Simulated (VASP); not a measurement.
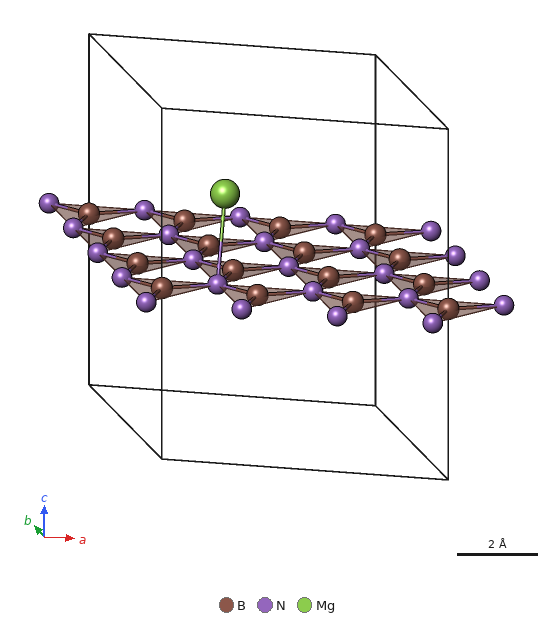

Fig. 1: The structure as given in the input (polyhedral view of the cell of the calculation, with the vacuum cut short, seen slightly off an axis; polyhedra are completed across the faces of the cell).

Run report: MgB9N9, geometry relaxation (part 1 of 7)

System: MgB9N9 (slab, 19 atoms in the cell).
Method: Kohn-Sham DFT of a periodic cell, PBE, VASP PAW PBE potentials, recommended, no spin polarisation (VASP 6.6.1).

It belongs to a series of runs on one base structure; here: start relaxed.

OSZICAR:
```
N       E                     dE             d eps       ncg     rms          rms(c)
DAV:   1     0.686937002218E+03    0.68694E+03   -0.29055E+04   392   0.122E+03
DAV:   2    -0.459397699203E+02   -0.73288E+03   -0.71137E+03   560   0.293E+02
DAV:   3    -0.169876949141E+03   -0.12394E+03   -0.12315E+03   425   0.134E+02
DAV:   4    -0.174925288139E+03   -0.50483E+01   -0.50163E+01   488   0.332E+01
DAV:   5    -0.175035083205E+03   -0.10980E+00   -0.10961E+00   472   0.419E+00    0.239E+01
RMM:   6    -0.158680671085E+03    0.16354E+02   -0.40109E+01   384   0.254E+01    0.109E+01
RMM:   7    -0.157910900921E+03    0.76977E+00   -0.12431E+01   384   0.148E+01    0.686E+00
RMM:   8    -0.157432981205E+03    0.47792E+00   -0.10360E+00   384   0.480E+00    0.274E+00
RMM:   9    -0.157374971112E+03    0.58010E-01   -0.63610E-01   384   0.318E+00    0.105E+00
RMM:  10    -0.157347695481E+03    0.27276E-01   -0.23473E-01   384   0.220E+00    0.485E-01
RMM:  11    -0.157341416095E+03    0.62794E-02   -0.32592E-02   388   0.881E-01    0.191E-01
RMM:  12    -0.157342090354E+03   -0.67426E-03   -0.11779E-02   384   0.422E-01    0.858E-02
RMM:  13    -0.157346935691E+03   -0.48453E-02   -0.95205E-03   384   0.294E-01    0.696E-02
RMM:  14    -0.157347960778E+03   -0.10251E-02   -0.20058E-03   407   0.137E-01    0.587E-02
RMM:  15    -0.157350262853E+03   -0.23021E-02   -0.14233E-03   385   0.123E-01    0.227E-02
RMM:  16    -0.157350654037E+03   -0.39118E-03   -0.38782E-04   415   0.633E-02    0.283E-02
RMM:  17    -0.157350979842E+03   -0.32581E-03   -0.23306E-04   384   0.551E-02    0.857E-03
RMM:  18    -0.157351015353E+03   -0.35511E-04   -0.38578E-05   385   0.261E-02    0.470E-03
RMM:  19    -0.157351062363E+03   -0.47011E-04   -0.18120E-05   388   0.114E-02    0.255E-03
RMM:  20    -0.157351065663E+03   -0.32997E-05   -0.62485E-06   390   0.742E-03    0.324E-03
RMM:  21    -0.157351071853E+03   -0.61899E-05   -0.27502E-06   355   0.435E-03    0.254E-03
RMM:  22    -0.157351072214E+03   -0.36156E-06   -0.10451E-06   330   0.326E-03    0.772E-04
RMM:  23    -0.157351072780E+03   -0.56526E-06   -0.68894E-07   291   0.244E-03    0.590E-04
RMM:  24    -0.157351072798E+03   -0.17970E-07   -0.20411E-07   240   0.137E-03
   1 F= -.15735107E+03 E0= -.15735107E+03  d E =-.157351E+03
       N       E                     dE             d eps       ncg     rms          rms(c)
DAV:   1    -0.157561790124E+03   -0.21072E+00   -0.18203E+01   418   0.207E+01    0.105E+00
RMM:   2    -0.157588054615E+03   -0.26264E-01   -0.49511E-01   384   0.368E+00    0.675E-01
RMM:   3    -0.157584139059E+03    0.39156E-02   -0.78154E-02   384   0.139E+00    0.354E-01
RMM:   4    -0.157584564568E+03   -0.42551E-03   -0.24404E-02   392   0.688E-01    0.138E-01
RMM:   5    -0.157584763361E+03   -0.19879E-03   -0.39680E-03   400   0.294E-01    0.464E-02
RMM:   6    -0.157584874052E+03   -0.11069E-03   -0.10572E-03   423   0.136E-01    0.257E-02
RMM:   7    -0.157584898217E+03   -0.24165E-04   -0.21351E-04   394   0.573E-02    0.133E-02
RMM:   8    -0.157584911792E+03   -0.13575E-04   -0.58890E-05   426   0.287E-02    0.524E-03
RMM:   9    -0.157584919454E+03   -0.76615E-05   -0.19115E-05   393   0.146E-02    0.316E-03
RMM:  10    -0.157584921296E+03   -0.18419E-05   -0.59152E-06   383   0.808E-03    0.945E-04
RMM:  11    -0.157584924599E+03   -0.33037E-05   -0.26183E-06   362   0.459E-03    0.135E-03
RMM:  12    -0.157584924978E+03   -0.37872E-06   -0.84057E-07   251   0.229E-03    0.657E-04
RMM:  13    -0.157584925629E+03   -0.65116E-06   -0.45695E-07   258   0.182E-03    0.649E-04
RMM:  14    -0.157584925847E+03   -0.21771E-06   -0.16151E-07   238   0.110E-03    0.196E-04
RMM:  15    -0.157584925949E+03   -0.10251E-06   -0.88401E-08   221   0.725E-04    0.247E-04
RMM:  16    -0.157584925963E+03   -0.13169E-07   -0.30062E-08   152   0.418E-04
   2 F= -.15758493E+03 E0= -.15758493E+03  d E =-.233853E+00
       N       E                     dE             d eps       ncg     rms          rms(c)
DAV:   1    -0.157589697815E+03   -0.47719E-02   -0.31369E-01   411   0.274E+00    0.142E-01
RMM:   2    -0.157590119823E+03   -0.42201E-03   -0.85075E-03   383   0.477E-01    0.873E-02
RMM:   3    -0.157590074703E+03    0.45120E-04   -0.14364E-03   388   0.183E-01    0.473E-02
RMM:   4    -0.157590073780E+03    0.92324E-06   -0.40310E-04   393   0.897E-02    0.163E-02
RMM:   5    -0.157590076853E+03   -0.30731E-05   -0.65734E-05   407   0.377E-02    0.649E-03
RMM:   6    -0.157590077815E+03   -0.96233E-06   -0.14501E-05   402   0.178E-02    0.295E-03
RMM:   7    -0.157590078152E+03   -0.33718E-06   -0.33517E-06   406   0.780E-03    0.166E-03
RMM:   8    -0.157590078451E+03   -0.29839E-06   -0.76451E-07   315   0.359E-03    0.630E-04
RMM:   9    -0.157590078572E+03   -0.12142E-06   -0.25102E-07   251   0.189E-03    0.352E-04
RMM:  10    -0.157590078712E+03   -0.13983E-06   -0.86679E-08   237   0.111E-03    0.257E-04
RMM:  11    -0.157590078761E+03   -0.49407E-07   -0.32540E-08   224   0.658E-04
   3 F= -.15759008E+03 E0= -.15759008E+03  d E =-.239006E+00
       N       E                     dE             d eps       ncg     rms          rms(c)
DAV:   1    -0.157770310643E+03   -0.18023E+00   -0.47158E+00   376   0.106E+01    0.442E-01
RMM:   2    -0.157772255013E+03   -0.19444E-02   -0.80026E-02   384   0.141E+00    0.244E-01
RMM:   3    -0.157770993758E+03    0.12613E-02   -0.16210E-02   384   0.602E-01    0.108E-01
RMM:   4    -0.157771011605E+03   -0.17847E-04   -0.36070E-03   401   0.270E-01    0.561E-02
RMM:   5    -0.157770953820E+03    0.57786E-04   -0.73773E-04   397   0.124E-01    0.152E-02
RMM:   6    -0.157770960491E+03   -0.66712E-05   -0.18221E-04   411   0.570E-02    0.113E-02
RMM:   7    -0.157770964907E+03   -0.44160E-05   -0.57331E-05   388   0.304E-02    0.713E-03
RMM:   8    -0.157770966945E+03   -0.20377E-05   -0.14344E-05   401   0.153E-02    0.462E-03
RMM:   9    -0.157770980897E+03   -0.13953E-04   -0.15655E-05   378   0.137E-02    0.429E-03
RMM:  10    -0.157770981080E+03   -0.18263E-06   -0.21104E-06   380   0.764E-03    0.244E-03
RMM:  11    -0.157770989334E+03   -0.82538E-05   -0.47326E-06   384   0.679E-03    0.202E-03
RMM:  12    -0.157770990419E+03   -0.10856E-05   -0.54731E-07   281   0.381E-03    0.953E-04
RMM:  13    -0.157770992254E+03   -0.18347E-05   -0.68898E-07   296   0.240E-03    0.492E-04
RMM:  14    -0.157770992567E+03   -0.31263E-06   -0.13179E-07   236   0.121E-03    0.421E-04
RMM:  15    -0.157770992776E+03   -0.20954E-06   -0.64839E-08   223   0.622E-04    0.177E-04
RMM:  16    -0.157770992837E+03   -0.60987E-07   -0.46920E-08   231   0.620E-04
   4 F= -.15777099E+03 E0= -.15777099E+03  d E =-.180914E+00
       N       E                     dE             d eps       ncg     rms          rms(c)
DAV:   1    -0.157935603056E+03   -0.16461E+00   -0.31757E+01   376   0.275E+01    0.120E+00
RMM:   2    -0.157953680483E+03   -0.18077E-01   -0.55461E-01   384   0.372E+00    0.629E-01
RMM:   3    -0.157946572289E+03    0.71082E-02   -0.10528E-01   385   0.156E+00    0.313E-01
RMM:   4    -0.157946222681E+03    0.34961E-03   -0.25218E-02   400   0.715E-01    0.162E-01
RMM:   5    -0.157945744523E+03    0.47816E-03   -0.49740E-03   397   0.323E-01    0.374E-02
RMM:   6    -0.157945802656E+03   -0.58133E-04   -0.14083E-03   417   0.155E-01    0.302E-02
RMM:   7    -0.157945849576E+03   -0.46920E-04   -0.40005E-04   385   0.793E-02    0.170E-02
RMM:   8    -0.157945874207E+03   -0.24631E-04   -0.11447E-04   409   0.398E-02    0.112E-02
RMM:   9    -0.157945950523E+03   -0.76316E-04   -0.83002E-05   380   0.308E-02    0.898E-03
RMM:  10    -0.157945954586E+03   -0.40630E-05   -0.13200E-05   388   0.167E-02    0.556E-03
RMM:  11    -0.157945990757E+03   -0.36171E-04   -0.22721E-05   384   0.152E-02    0.480E-03
RMM:  12    -0.157945995062E+03   -0.43049E-05   -0.34199E-06   378   0.918E-03    0.176E-03
RMM:  13    -0.157946005246E+03   -0.10184E-04   -0.45082E-06   381   0.628E-03    0.186E-03
RMM:  14    -0.157946006092E+03   -0.84581E-06   -0.54939E-07   274   0.333E-03    0.941E-04
RMM:  15    -0.157946007294E+03   -0.12016E-05   -0.59355E-07   289   0.239E-03    0.568E-04
RMM:  16    -0.157946007522E+03   -0.22880E-06   -0.12933E-07   240   0.125E-03    0.422E-04
RMM:  17    -0.157946007718E+03   -0.19616E-06   -0.92800E-08   225   0.797E-04    0.888E-05
RMM:  18    -0.157946007753E+03   -0.34503E-07   -0.26783E-08   208   0.528E-04
   5 F= -.15794601E+03 E0= -.15794601E+03  d E =-.355929E+00
       N       E                     dE             d eps       ncg     rms          rms(c)
DAV:   1    -0.158085004627E+03   -0.13900E+00   -0.75785E+00   383   0.133E+01    0.499E-01
RMM:   2    -0.158090923870E+03   -0.59192E-02   -0.12079E-01   384   0.172E+00    0.286E-01
RMM:   3    -0.158089617892E+03    0.13060E-02   -0.21594E-02   387   0.706E-01    0.136E-01
RMM:   4    -0.158089587507E+03    0.30385E-04   -0.58872E-03   400   0.331E-01    0.623E-02
RMM:   5    -0.158089506342E+03    0.81165E-04   -0.11795E-03   405   0.145E-01    0.172E-02
RMM:   6    -0.158089513323E+03   -0.69808E-05   -0.25249E-04   413   0.621E-02    0.124E-02
RMM:   7    -0.158089516535E+03   -0.32115E-05   -0.80605E-05   391   0.322E-02    0.688E-03
RMM:   8    -0.158089521918E+03   -0.53829E-05   -0.22124E-05   413   0.157E-02    0.531E-03
RMM:   9    -0.158089542262E+03   -0.20344E-04   -0.15991E-05   378   0.135E-02    0.392E-03
RMM:  10    -0.158089545115E+03   -0.28533E-05   -0.26998E-06   374   0.713E-03    0.236E-03
RMM:  11    -0.158089552876E+03   -0.77607E-05   -0.39235E-06   378   0.614E-03    0.156E-03
RMM:  12    -0.158089553828E+03   -0.95230E-06   -0.57157E-07   286   0.355E-03    0.671E-04
RMM:  13    -0.158089555920E+03   -0.20917E-05   -0.60505E-07   269   0.205E-03    0.526E-04
RMM:  14    -0.158089556162E+03   -0.24258E-06   -0.11344E-07   239   0.126E-03    0.228E-04
RMM:  15    -0.158089556454E+03   -0.29202E-06   -0.79413E-08   227   0.681E-04    0.217E-04
RMM:  16    -0.158089556509E+03   -0.54639E-07   -0.29052E-08   174   0.444E-04
   6 F= -.15808956E+03 E0= -.15808956E+03  d E =-.143549E+00
       N       E                     dE             d eps       ncg     rms          rms(c)
DAV:   1    -0.158171679620E+03   -0.82123E-01   -0.30517E+01   376   0.268E+01    0.113E+00
RMM:   2    -0.158201124629E+03   -0.29445E-01   -0.51738E-01   384   0.359E+00    0.584E-01
RMM:   3    -0.158197317201E+03    0.38074E-02   -0.85405E-02   387   0.145E+00    0.324E-01
RMM:   4    -0.158196911634E+03    0.40557E-03   -0.25663E-02   396   0.701E-01    0.146E-01
RMM:   5    -0.158196760473E+03    0.15116E-03   -0.50960E-03   411   0.299E-01    0.299E-02
RMM:   6    -0.158196791910E+03   -0.31437E-04   -0.10941E-03   409   0.128E-01    0.235E-02
RMM:   7    -0.158196804226E+03   -0.12316E-04   -0.33160E-04   384   0.632E-02    0.112E-02
RMM:   8    -0.158196829166E+03   -0.24940E-04   -0.11142E-04   433   0.321E-02    0.866E-03
RMM:   9    -0.158196880214E+03   -0.51048E-04   -0.45756E-05   384   0.225E-02    0.628E-03
RMM:  10    -0.158196888744E+03   -0.85300E-05   -0.92168E-06   384   0.111E-02    0.429E-03
RMM:  11    -0.158196908059E+03   -0.19315E-04   -0.13579E-05   384   0.127E-02    0.385E-03
RMM:  12    -0.158196909074E+03   -0.10151E-05   -0.19372E-06   374   0.744E-03    0.181E-03
RMM:  13    -0.158196914984E+03   -0.59095E-05   -0.26398E-06   381   0.516E-03    0.129E-03
RMM:  14    -0.158196915769E+03   -0.78507E-06   -0.31848E-07   247   0.279E-03    0.642E-04
RMM:  15    -0.158196916677E+03   -0.90782E-06   -0.31210E-07   241   0.156E-03    0.310E-04
RMM:  16    -0.158196916871E+03   -0.19463E-06   -0.71870E-08   229   0.824E-04    0.275E-04
RMM:  17    -0.158196916999E+03   -0.12774E-06   -0.47646E-08   210   0.575E-04    0.793E-05
RMM:  18    -0.158196917028E+03   -0.28958E-07   -0.14346E-08   165   0.418E-04
   7 F= -.15819692E+03 E0= -.15819692E+03  d E =-.250909E+00
       N       E                     dE             d eps       ncg     rms          rms(c)
DAV:   1    -0.158256764411E+03   -0.59847E-01   -0.61669E+00   390   0.123E+01    0.500E-01
RMM:   2    -0.158263080484E+03   -0.63161E-02   -0.10180E-01   384   0.163E+00    0.288E-01
RMM:   3    -0.158262191262E+03    0.88922E-03   -0.15864E-02   387   0.642E-01    0.145E-01
RMM:   4    -0.158262044839E+03    0.14642E-03   -0.50208E-03   394   0.325E-01    0.494E-02
RMM:   5    -0.158262045162E+03   -0.32277E-06   -0.91696E-04   410   0.134E-01    0.156E-02
RMM:   6    -0.158262047100E+03   -0.19376E-05   -0.18293E-04   412   0.551E-02    0.107E-02
RMM:   7    -0.158262052514E+03   -0.54141E-05   -0.85328E-05   384   0.345E-02    0.926E-03
RMM:   8    -0.158262053665E+03   -0.11513E-05   -0.19691E-05   392   0.181E-02    0.661E-03
RMM:   9    -0.158262066017E+03   -0.12352E-04   -0.31534E-05   382   0.196E-02    0.621E-03
RMM:  10    -0.158262067307E+03   -0.12906E-05   -0.52009E-06   384   0.121E-02    0.298E-03
RMM:  11    -0.158262071675E+03   -0.43677E-05   -0.30526E-06   379   0.544E-03    0.652E-04
RMM:  12    -0.158262072824E+03   -0.11487E-05   -0.64672E-07   263   0.277E-03    0.524E-04
RMM:  13    -0.158262074186E+03   -0.13624E-05   -0.38089E-07   240   0.153E-03    0.250E-04
RMM:  14    -0.158262074526E+03   -0.34042E-06   -0.17413E-07   239   0.117E-03    0.521E-04
RMM:  15    -0.158262074682E+03   -0.15573E-06   -0.77301E-08   231   0.852E-04    0.163E-04
RMM:  16    -0.158262074707E+03   -0.24784E-07   -0.45241E-08   224   0.699E-04
   8 F= -.15826207E+03 E0= -.15826207E+03  d E =-.651577E-01
       N       E                     dE             d eps       ncg     rms          rms(c)
DAV:   1    -0.158269579098E+03   -0.75044E-02   -0.17326E+00   376   0.650E+00    0.259E-01
RMM:   2    -0.158271331566E+03   -0.17525E-02   -0.28307E-02   384   0.865E-01    0.152E-01
RMM:   3    -0.158271086102E+03    0.24546E-03   -0.43990E-03   387   0.339E-01    0.755E-02
RMM:   4    -0.158271055244E+03    0.30858E-04   -0.13921E-03   394   0.171E-01    0.245E-02
RMM:   5    -0.158271056004E+03   -0.76013E-06   -0.23845E-04   407   0.696E-02    0.787E-03
RMM:   6    -0.158271056625E+03   -0.62121E-06   -0.46217E-05   413   0.285E-02    0.545E-03
RMM:   7    -0.158271058298E+03   -0.16722E-05   -0.20654E-05   384   0.178E-02    0.482E-03
RMM:   8    -0.158271058464E+03   -0.16631E-06   -0.42484E-06   390   0.948E-03    0.335E-03
RMM:   9    -0.158271061827E+03   -0.33630E-05   -0.73184E-06   382   0.963E-03    0.284E-03
RMM:  10    -0.158271062453E+03   -0.62594E-06   -0.12691E-06   369   0.615E-03    0.112E-03
RMM:  11    -0.158271063824E+03   -0.13716E-05   -0.65437E-07   304   0.244E-03    0.357E-04
RMM:  12    -0.158271064063E+03   -0.23865E-06   -0.12637E-07   240   0.122E-03    0.295E-04
RMM:  13    -0.158271064405E+03   -0.34145E-06   -0.75858E-08   225   0.664E-04    0.166E-04
RMM:  14    -0.158271064495E+03   -0.90351E-07   -0.58580E-08   230   0.802E-04
   9 F= -.15827106E+03 E0= -.15827106E+03  d E =-.741475E-01
       N       E                     dE             d eps       ncg     rms          rms(c)
DAV:   1    -0.158296846267E+03   -0.25782E-01   -0.17199E+00   376   0.658E+00    0.280E-01
RMM:   2    -0.158298432713E+03   -0.15864E-02   -0.27595E-02   381   0.882E-01    0.164E-01
RMM:   3    -0.158298298637E+03    0.13408E-03   -0.51693E-03   385   0.364E-01    0.769E-02
RMM:   4    -0.158298331135E+03   -0.32498E-04   -0.14430E-03   394   0.175E-01    0.275E-02
RMM:   5    -0.158298334110E+03   -0.29748E-05   -0.21135E-04   396   0.716E-02    0.755E-03
RMM:   6    -0.158298338251E+03   -0.41415E-05   -0.57578E-05   429   0.322E-02    0.545E-03
RMM:   7    -0.158298341163E+03   -0.29114E-05   -0.18054E-05   388   0.168E-02    0.370E-03
RMM:   8    -0.158298341901E+03   -0.73858E-06   -0.29192E-06   388   0.831E-03    0.277E-03
RMM:   9    -0.158298344617E+03   -0.27159E-05   -0.34886E-06   384   0.688E-03    0.134E-03
RMM:  10    -0.158298345249E+03   -0.63208E-06   -0.50461E-07   286   0.373E-03    0.760E-04
RMM:  11    -0.158298346615E+03   -0.13653E-05   -0.44959E-07   269   0.185E-03    0.417E-04
RMM:  12    -0.158298346836E+03   -0.22101E-06   -0.96224E-08   240   0.107E-03    0.223E-04
RMM:  13    -0.158298347073E+03   -0.23756E-06   -0.69424E-08   234   0.751E-04    0.282E-04
RMM:  14    -0.158298347138E+03   -0.64925E-07   -0.28676E-08   220   0.599E-04
  10 F= -.15829835E+03 E0= -.15829835E+03  d E =-.272826E-01
       N       E                     dE             d eps       ncg     rms          rms(c)
DAV:   1    -0.158302118609E+03   -0.37715E-02   -0.59507E-01   390   0.386E+00    0.165E-01
RMM:   2    -0.158302676308E+03   -0.55770E-03   -0.96586E-03   381   0.520E-01    0.969E-02
RMM:   3    -0.158302633336E+03    0.42973E-04   -0.18065E-03   385   0.214E-01    0.457E-02
RMM:   4    -0.158302644082E+03   -0.10747E-04   -0.50751E-04   393   0.104E-01    0.159E-02
RMM:   5    -0.158302645574E+03   -0.14916E-05   -0.75920E-05   401   0.422E-02    0.449E-03
RMM:   6    -0.158302646926E+03   -0.13523E-05   -0.18360E-05   424   0.187E-02    0.306E-03
RMM:   7    -0.158302648061E+03   -0.11350E-05   -0.62582E-06   388   0.991E-03    0.223E-03
RMM:   8    -0.158302648304E+03   -0.24264E-06   -0.10777E-06   354   0.502E-03    0.146E-03
RMM:   9    -0.158302649405E+03   -0.11007E-05   -0.14155E-06   372   0.429E-03    0.105E-03
RMM:  10    -0.158302649549E+03   -0.14478E-06   -0.20337E-07   243   0.238E-03    0.559E-04
RMM:  11    -0.158302650052E+03   -0.50284E-06   -0.19314E-07   241   0.138E-03    0.302E-04
RMM:  12    -0.158302650137E+03   -0.84712E-07   -0.33082E-08   224   0.710E-04
  11 F= -.15830265E+03 E0= -.15830265E+03  d E =-.315856E-01
       N       E                     dE             d eps       ncg     rms          rms(c)
DAV:   1    -0.158319058804E+03   -0.16409E-01   -0.11161E+00   376   0.533E+00    0.266E-01
RMM:   2    -0.158320727064E+03   -0.16683E-02   -0.22279E-02   380   0.825E-01    0.155E-01
RMM:   3    -0.158320768031E+03   -0.40967E-04   -0.37677E-03   385   0.321E-01    0.798E-02
RMM:   4    -0.158320803958E+03   -0.35927E-04   -0.11189E-03   391   0.158E-01    0.250E-02
RMM:   5    -0.158320812553E+03   -0.85955E-05   -0.15852E-04   409   0.637E-02    0.939E-03
RMM:   6    -0.158320818154E+03   -0.56005E-05   -0.38608E-05   409   0.280E-02    0.464E-03
RMM:   7    -0.158320820090E+03   -0.19359E-05   -0.91196E-06   411   0.131E-02    0.237E-03
RMM:   8    -0.158320822764E+03   -0.26743E-05   -0.28170E-06   399   0.666E-03    0.172E-03
RMM:   9    -0.158320823361E+03   -0.59727E-06   -0.93491E-07   339   0.361E-03    0.629E-04
RMM:  10    -0.158320824318E+03   -0.95660E-06   -0.61558E-07   297   0.251E-03    0.704E-04
RMM:  11    -0.158320824573E+03   -0.25498E-06   -0.21778E-07   244   0.160E-03    0.319E-04
RMM:  12    -0.158320824758E+03   -0.18540E-06   -0.85269E-08   228   0.891E-04    0.183E-04
```

The PBE relaxation behind this (19 atoms in its input) took 56 min of wall time on one MPI rank of Intel Xeon Platinum 8488C (Sapphire Rapids). Launch command: `mpirun -np 1 vasp_std > vasp.out`. The host was shared with other jobs.
